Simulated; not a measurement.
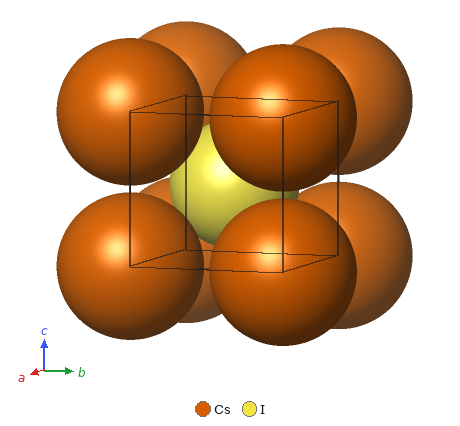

The figure gives a space-filling picture of the atoms, viewed slightly off an axis. The edges of the conventional unit cell are marked.

CsI, space group P4/mmm (No. 123), a = 4.608 Å, b = 4.608 Å, c = 4.399 Å, α = 90.00°, β = 90.00°, γ = 90.00°. The structure comes from a structure type filled with these elements by a generator (whether the compound takes this form wasn't checked). The cell was then strained or its atoms displaced on purpose. It was run through an electronic-structure code as a DFT input.

This one geometry was computed with an electronic-structure code (DFT, plane waves, PAW) at three levels of theory: HSE06, r2SCAN and PBE. It was relaxed with r2SCAN and then strained.

How does the band gap change with the level of theory?

PBE: a gap of 3.76 eV, indirect; r2SCAN: a gap of 4.37 eV, indirect; HSE06: a gap of 4.74 eV, indirect.

Collect the results in a table.

| level | cutoff (eV) | k-mesh of the run's cell | gap (eV) | pressure (GPa) |
| --- | --- | --- | --- | --- |
| HSE06 | 420 | 4×4×4 | 4.74 | 0.8 |
| r2SCAN | 500 | 6×6×6 | 4.37 | 0.7 |
| PBE | 420 | 6×6×6 | 3.76 | 1.0 |

Gaps are taken on the k-mesh, the band path or extra points of each run.

Wall-clock times with 2 atoms in the input: PBE single point, 3.5 s; r2SCAN single point, 7 s; HSE06 single point, 69 s. They ran on 4 threads (processor not recorded). Launch command: `dft run input.yaml --threads 4 --pin off --max-ram 3686MiB --backend cpu --events-out ev --progress --plain --runs-dir out`. This isn't a like-for-like benchmark. The program was a development build.
